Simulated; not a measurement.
# What a change does: single-point calculation on Co

System: Co (Im-3m, 1 atom in the cell).
Method of run 1: DFT HSE06, scalar-relativistic, plane waves, PAW, spin-polarised.

The structure was made by a generator; it need not be a known phase. Text and figures count atoms from 1; the logs count them from 0 in places.

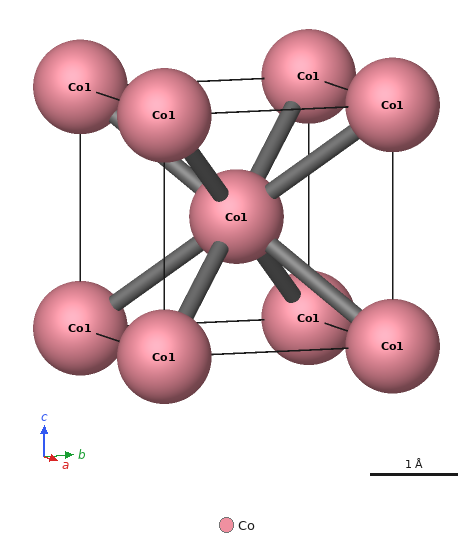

The structure as given in the input (ball-and-stick view of the cell 2 times as large as that of the calculation, set on its symmetry axes, seen slightly off an axis; atoms are numbered from 1 in the order of the input). Near neighbours in the crystal (not all of them lie inside the picture): Co has 8 Co at 2.44 Å.

### Input, run 1
```yaml
crystal:
  lattice:
    - [-1.4083265919, 1.4083265919, 1.4083265919]
    - [1.4083265919, -1.4083265919, 1.4083265919]
    - [1.4083265919, 1.4083265919, -1.4083265919]
  atoms:
    - { symbol: Co, position: [0.0, 0.0, 0.0], spin: 1.5 }
basis:
  ecutwfc: 600
  ecutrho_ratio: 5
kpoints:
  mp_grid: { grid: [10, 10, 10] }
hamiltonian:
  xc: hse06
scf:
  occupations: { method: gaussian, width: 0.05 }
output:
  forces: true
  stress: true
  eigenvalues: true
  populations: true
magnetization:
  spin_polarized: true
```

Hardware: 4 threads of an Arm (aarch64) CPU, shared host.

### Output, shortened to warnings, some set-up lines, iterations and results (run 1)
```
Warning: output.stress: scf.convergence.dr2_threshold = 1e-7 eV (the SCF's general default) is looser than the 1e-10 eV advised for a printed stress (1e-10 eV for each atom of the cell: 1). What an SCF threshold leaves in a stress goes as its square root, and in the free energy as the threshold itself, and one threshold admits the most on a small cell: of the crystals measured, under no hybrid …
Warning: output.stress: scf.exx.energy_threshold = 1e-6 eV is looser than the 1e-8 eV advised for a stress under a hybrid functional (1e-8 eV for each atom of the cell: 1). Every SCF of the exchange loop can meet its threshold on dr2 while the loop round them stops early: no threshold on dr2 bounds what that leaves in the stress. Set scf.exx.energy_threshold to 1e-8 eV or tighter. The threshold …
Basis set: ecut = 600 eV, 369 PW (Γ), exchange–correlation on 48×48×48 points (8 copies of the dense FFT grid, shifted against one another)
Symmetry: 48 space group operations
k-points: 47 of 1000
Initial density: superposition of atomic densities (chi_scale 0.1, normalization cell)
[...]
SCF iter   1: F=—  HF=-5125.934966 eV  |F-HF|=—  |Δ(HF+E_count)|=         —  Δρ=8.91e-2 (↑4.87e-2 ↓8.91e-2)  dr2=8.84e-2  dr2_m=4.82e-1  M=1.704 μB ∫|m|=1.718 μB  β_m=1.00  …
SCF iter   2: F=—  HF=-5125.879214 eV  |F-HF|=—  |Δ(HF+E_count)|=   5.58e-2  Δρ=1.55e-2 (↑1.38e-2 ↓1.55e-2)  dr2=4.47e-3  dr2_m=1.61e-2  M=1.715 μB ∫|m|=1.781 μB  β_m=1.00  …
SCF iter   3: F=—  HF=-5125.942963 eV  |F-HF|=—  |Δ(HF+E_count)|=   6.37e-2  Δρ=1.18e-2 (↑5.97e-3 ↓1.18e-2)  dr2=5.29e-3  dr2_m=3.90e-3  M=1.729 μB ∫|m|=1.824 μB  β_m=1.00  …
SCF iter   4: F=—  HF=-5125.992019 eV  |F-HF|=—  |Δ(HF+E_count)|=   4.91e-2  Δρ=9.53e-3 (↑9.53e-3 ↓1.60e-3)  dr2=5.62e-3  dr2_m=2.28e-3  M=1.751 μB ∫|m|=1.854 μB  β_m=1.00  …
SCF iter   5: F=—  HF=-5126.023767 eV  |F-HF|=—  |Δ(HF+E_count)|=   3.17e-2  Δρ=8.52e-3 (↑8.52e-3 ↓7.93e-3)  dr2=5.86e-5  dr2_m=6.87e-3  M=1.800 μB ∫|m|=1.904 μB  β_m=1.00  …
[... 28 lines ...]
SCF iter   2: F=—  HF=-5124.286348 eV  |F-HF|=—  |Δ(HF+E_count)|=   6.09e-8  Δρ=5.11e-5 (↑3.97e-5 ↓5.11e-5)  dr2=2.49e-8  dr2_m=2.10e-7  M=2.108 μB ∫|m|=2.409 μB  β_m=0.30  …
SCF iter   3: F=-5124.286348 eV  HF=-5124.286348 eV  |F-HF|=2.37e-8  |Δ(HF+E_count)|=   4.70e-8  Δρ=1.08e-5 (↑1.08e-5 ↓1.01e-5)  dr2=5.00e-8  dr2_m=2.29e-10  M=2.108 μB …
SCF iter   4: F=-5124.286348 eV  HF=-5124.286348 eV  |F-HF|=1.53e-9  |Δ(HF+E_count)|=   3.34e-8  Δρ=1.33e-5 (↑1.30e-5 ↓1.33e-5)  dr2=1.96e-8  dr2_m=1.76e-8  M=2.108 μB …
SCF iter   5: F=-5124.286348 eV  HF=-5124.286348 eV  |F-HF|=1.42e-10  |Δ(HF+E_count)|=   8.15e-8  Δρ=6.88e-6 (↑3.06e-6 ↓6.88e-6)  dr2=6.44e-9  dr2_m=2.26e-9  M=2.108 μB …
SCF 4 converged in 5 iterations: F = -5124.286348 eV  dr2 = 6.44e-9
  Residual-converged pass: ⟨swp⟩=1.4  Hψ=1388  notcnv=0  max |occ|·‖R‖ = 2.4e-6 eV (tolerance 2.4e-6 eV)  dr2=6.44e-9  dr2_m=2.26e-9  dr2_onsite=4.02e-9  max |Δocc| = 4.2e-13
hybrid outer 3: dexx = +2.393e-7 eV, tail = 2.66e-8 eV, Δε = 1.53e-3 eV (about 5.17e-4 eV left of the loop's levels), ΔF = 5.67e-30 eV/Å (tail 2.60e-30)
at 1 of the mixer's solves, the last at iteration 2, it left a direction of its history that read negative out of its fit and stepped the other way along it
this state was not tested for a lower state beside it, because the functional holds exact exchange (a hybrid, or Hartree-Fock), whose exchange loop this test does not read (fock_operator); the stability check (scf.self_checks: high) cannot read this state: a pseudopotential is PAW: the check reads …
hybrid SCF converged: 3 outer / 19 inner (+15 warm-up), last move |dexx| = 2.39e-7 eV, tail = 2.66e-8 eV
Magnetization: 2.1082 μB (9.5541 up, 7.4459 down)
Absolute magnetization: 2.4109 μB (∫|ρ↑−ρ↓|, with the PAW one-centre terms)
Spin contamination: 0.0954 ħ² per cell (⟨S²⟩ above its minimum at these occupations)
Per-site moments (μB) at R_I (Å): [(2.241544793581368, 1.006208449463712)]
Free energy (F): -5124.286348 eV
Frozen-core exchange: fock
Harris-Foulkes:  -5124.286348 eV  (|F-HF|=1.42e-10)
Internal energy: -5124.285394 eV  (E = F + TS)
E sigma→0 (E₀):  -5124.285871 eV
Entropy (-TS):   -0.000955 eV (-0.955 meV/atom)
Fermi energy:    18.711083 eV
--- Per-component energies (eV) ---
  E_band       = -310.570660
  E_kinetic    = 452.387803
  E_local      = -2874.956495  (includes V_loc(G=0)·N_el)
  E_nonlocal   = 459.126951
  E_hartree    = 1203.845019
  E_xc         = -126.067019
  E_vxc        = -161.390749  (∫ρ·V_xc dr)
  E_exx        = -84.726423  (= α·E_x^exact, valence–valence)
  E_paw        = -1465.270687  (= ΣΔE_a)
  E_vpaw       = -423.978037  (= ΣTr[D̂ρ^β])
  E_aug_tail   = 0.000004  (compensation charges beyond the density's cutoff)
  E_ewald      = -2688.414240
  E_core_change = -0.210308  (= ΣΔE_core)
  E_smearing   = -0.000955  (= −TS)
  E_closure    = 0.000000  (closes the sum)
  Σ components = -5124.286348   (vs F -5124.286348, Δ=0.00e0)
--- Forces (eV/Å), atoms counted from 1 ---
  atom   1  Co    -0.00000000     0.00000000     0.00000000
  max |Σ_I F_I| component: 5.78e-30 eV/Å
--- Stress (GPa, compression-positive) ---
        5.431896      -0.000000      -0.000000
       -0.000000       5.431896      -0.000000
       -0.000000       0.000000       5.431896
  P = ⅓ Tr σ = 5.4319 GPa (54.319 kbar)
--- Löwdin populations: 1 site ---
  site symbol       q [e]    m [muB]
     0     Co     16.7068     2.2193
  spilling = 0.017249 (of n_electrons = 17.000000)
```

The input of run 2 differs as follows (lines with − go, lines with + come):
```diff
-    - { symbol: Co, position: [0.0, 0.0, 0.0], spin: 1.5 }
+    - { symbol: Co, position: [0.0, 0.0, 0.0], spin: 2.07 }
-  xc: hse06
+  xc: pbe
```

How does run 2 compare with run 1?

The total energies belong to different methods, so their difference says nothing on which is more stable or more accurate. The net moment of the cell goes from 2.11 to 1.82 μB. The pressure goes from 5.43 to −0.37 GPa. The functional changes from HSE06 to PBE. The SCF takes 10 iterations against 34.

### Output, shortened to warnings, some set-up lines, iterations and results (run 2)
```
Basis set: ecut = 600 eV, 369 PW (Γ), exchange–correlation on 48×48×48 points (8 copies of the dense FFT grid, shifted against one another)
Symmetry: 48 space group operations
k-points: 47 of 1000
Initial density: superposition of atomic densities (chi_scale 0.1, normalization cell)
[...]
SCF iter   1: F=—  HF=-5125.792719 eV  |F-HF|=—  |Δ(HF+E_count)|=         —  Δρ=9.25e-2 (↑4.96e-2 ↓9.25e-2)  dr2=1.23e0  dr2_m=7.13e-2  M=1.885 μB ∫|m|=1.947 μB  β_m=0.30  …
SCF iter   2: F=—  HF=-5125.344496 eV  |F-HF|=—  |Δ(HF+E_count)|=   4.48e-1  Δρ=3.58e-2 (↑3.58e-2 ↓2.14e-2)  dr2=9.50e-2  dr2_m=3.58e-2  M=1.823 μB ∫|m|=1.917 μB  β_m=0.28  …
SCF iter   3: F=—  HF=-5125.606095 eV  |F-HF|=—  |Δ(HF+E_count)|=   2.62e-1  Δρ=1.83e-2 (↑1.83e-2 ↓1.71e-2)  dr2=1.09e-2  dr2_m=2.32e-2  M=1.822 μB ∫|m|=1.922 μB  β_m=0.60  …
SCF iter   4: F=—  HF=-5126.046565 eV  |F-HF|=—  |Δ(HF+E_count)|=   4.40e-1  Δρ=1.47e-2 (↑1.47e-2 ↓6.90e-3)  dr2=2.74e-2  dr2_m=3.26e-3  M=1.822 μB ∫|m|=1.949 μB  β_m=0.80  …
SCF iter   5: F=—  HF=-5126.071828 eV  |F-HF|=—  |Δ(HF+E_count)|=   2.53e-2  Δρ=7.16e-3 (↑7.16e-3 ↓1.54e-3)  dr2=3.79e-3  dr2_m=1.32e-3  M=1.822 μB ∫|m|=1.960 μB  β_m=0.69  …
SCF iter   6: F=—  HF=-5126.075215 eV  |F-HF|=—  |Δ(HF+E_count)|=   3.39e-3  Δρ=1.81e-3 (↑1.81e-3 ↓3.86e-4)  dr2=1.65e-4  dr2_m=1.12e-4  M=1.822 μB ∫|m|=1.958 μB  β_m=0.84  …
SCF iter   7: F=—  HF=-5126.075363 eV  |F-HF|=—  |Δ(HF+E_count)|=   1.48e-4  Δρ=3.32e-4 (↑3.32e-4 ↓9.31e-5)  dr2=1.23e-5  dr2_m=1.96e-6  M=1.822 μB ∫|m|=1.958 μB  β_m=0.84  …
SCF iter   8: F=—  HF=-5126.075367 eV  |F-HF|=—  |Δ(HF+E_count)|=   3.85e-6  Δρ=2.99e-5 (↑2.99e-5 ↓2.37e-5)  dr2=2.10e-7  dr2_m=1.84e-9  M=1.822 μB ∫|m|=1.958 μB  β_m=0.88  …
SCF iter   9: F=—  HF=-5126.075367 eV  |F-HF|=—  |Δ(HF+E_count)|=   4.00e-8  Δρ=1.16e-5 (↑8.10e-6 ↓1.16e-5)  dr2=2.78e-8  dr2_m=4.72e-10  M=1.822 μB ∫|m|=1.958 μB  β_m=0.94  …
SCF iter  10: F=-5126.075367 eV  HF=-5126.075367 eV  |F-HF|=9.00e-11  |Δ(HF+E_count)|=   2.09e-9  Δρ=1.43e-6 (↑1.43e-6 ↓9.14e-7)  dr2=1.56e-10  dr2_m=1.77e-11  M=1.822 μB …
SCF 1 converged in 10 iterations: F = -5126.075367 eV  dr2 = 1.56e-10
SCF converged after 10 iterations
Magnetization: 1.8220 μB (9.4110 up, 7.5890 down)
Absolute magnetization: 1.9580 μB (∫|ρ↑−ρ↓|, with the PAW one-centre terms)
Spin contamination: 0.0279 ħ² per cell (⟨S²⟩ above its minimum at these occupations)
Per-site moments (μB) at R_I (Å): [(1.8847561256234613, 1.006208449463712)]
Free energy (F): -5126.075367 eV
Harris-Foulkes:  -5126.075367 eV  (|F-HF|=9.00e-11)
Internal energy: -5126.073320 eV  (E = F + TS)
E sigma→0 (E₀):  -5126.074344 eV
Entropy (-TS):   -0.002047 eV (-2.047 meV/atom)
Fermi energy:    18.396982 eV
--- Per-component energies (eV) ---
  E_band       = -255.224708
  E_kinetic    = 452.275359
  E_local      = -2872.432626  (includes V_loc(G=0)·N_el)
  E_nonlocal   = 454.635240
  E_hartree    = 1201.799423
  E_xc         = -158.679421
  E_vxc        = -204.736047  (∫ρ·V_xc dr)
  E_paw        = -1515.257058  (= ΣΔE_a)
  E_vpaw       = -488.566263  (= ΣTr[D̂ρ^β])
  E_aug_tail   = 0.000004  (compensation charges beyond the density's cutoff)
  E_ewald      = -2688.414240
  E_smearing   = -0.002047  (= −TS)
  E_closure    = 0.000000  (closes the sum)
  Σ components = -5126.075367   (vs F -5126.075367, Δ=0.00e0)
--- Forces (eV/Å), atoms counted from 1 ---
  atom   1  Co    -0.00000000     0.00000000    -0.00000000
  max |Σ_I F_I| component: 2.55e-31 eV/Å
--- Stress (GPa, compression-positive) ---
       -0.371988       0.000000       0.000000
        0.000000      -0.371988      -0.000000
        0.000000      -0.000000      -0.371988
  P = ⅓ Tr σ = -0.3720 GPa (-3.720 kbar)
--- Löwdin populations: 1 site ---
  site symbol       q [e]    m [muB]
     0     Co     16.7574     1.8884
  spilling = 0.014269 (of n_electrons = 17.000000)
```

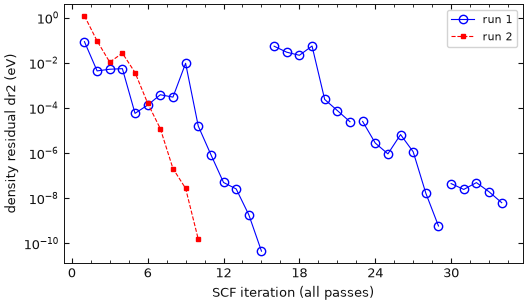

Convergence of the two runs: density residual dr2 against the SCF iteration. A break in a curve parts two SCF passes. Run 1 takes 34 iterations in all, and run 2 takes 10.

### The two runs side by side

| quantity | run 1 | run 2 |
| --- | --- | --- |
| outcome | converged | converged |
| free energy per atom (eV) | −5124.2863 | −5126.0754 |
| energy per atom, smearing taken to zero (eV) | −5124.2859 | −5126.0743 |
| gap on the mesh (eV) | 0.00 | 0.00 |
| net moment of the cell (μB) | 2.11 | 1.82 |
| absolute moment of the cell (μB) | 2.41 | 1.96 |
| pressure (GPa) | 5.43 | −0.37 |
| largest force (eV/Å) | 0.000 | 0.000 |
| SCF iterations | 34 | 10 |
| irreducible k-points | 47 | 47 |
| plane waves at Γ | 369 | 369 |
| wall time (shared host) | 36 s | 0.94 s |

For run 1: Warnings: no lower state was ruled out; the exchange loop's threshold is looser than advised for the stress; the SCF threshold is looser than advised for the printed stress. The cell is under a pressure of 5.4 GPa at this level, so it is not at its volume of zero pressure.
